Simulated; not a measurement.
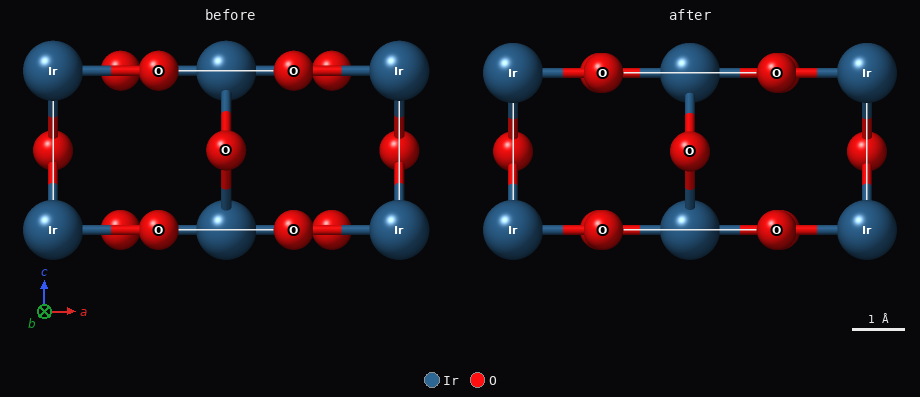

The structure of solid IrO4 (a generated structure, set up in Cmmm) (coarse preliminary run) before (left) and after (right) a relaxation, at one scale.

Style: ball-and-stick. Shown: the conventional cell (2 times the calculation's cell), along the b axis. Lengths and directions refer to the drawn axes.

Theory: DFT PBE, scalar-relativistic, plane waves, PAW. Settings: plane-wave cutoff 420 eV; k-point mesh 4 × 4 × 6; occupations gaussian; smearing width 0.1 eV; collinear spin; cell and atoms relaxed; force threshold 0.04 eV/Å; at most 70 steps.

Summarise the run.

Answer. The largest moves relative to the cell, 0.35 Å, are those of O atoms. Ir stays in place. The drawn cell changes as follows: a 6.756 → 6.904 Å (+2.2 %), b 6.756 → 6.913 Å (+2.3 %), c 3.105 → 3.064 Å (−1.3 %); the volume changes by +3.1 %. Among the contacts that change: Ir–O 2.061 → 1.759 Å, Ir–O 2.036 → 1.968 Å. Bond angles that change, for instance: O–Ir–O 80.6° → 77.8°, O–Ir–O 99.4° → 102.2°, Ir–O–Ir 99.4° → 102.2°. The space group stays Cmmm (No. 65). After 6 accepted moves (8 points after the start) the energy has fallen by 2.118 eV per cell of the calculation. The largest force component goes from 3.1 to 0.025 eV/Å. The pressure goes from −18.21 to 0.21 GPa. The line search rejected the trial step at point 2 of the run, counted from 0. The SCF was repeated once at an unchanged geometry on a basis and grid sized afresh for the cell, which shifted the energy by 14.4 meV per cell of the calculation at most. The program noted that the starting moments weren't kept. The run may lie on a higher electronic state than the lowest, so the end point isn't shown to be the ground-state structure.

Time and hardware: the PBE cell relaxation behind this (5 atoms in its input) took 4.9 min (wall time) on one thread of Intel Xeon at 2.5 GHz (Skylake/Cascade Lake), with a peak memory of 0.56 GiB. Command: `dft run input.yaml --threads 1 --pin off --max-ram 2560MiB --backend cpu --events-out ev --progress --plain --runs-dir out`. The host was shared, and the program was a development build.
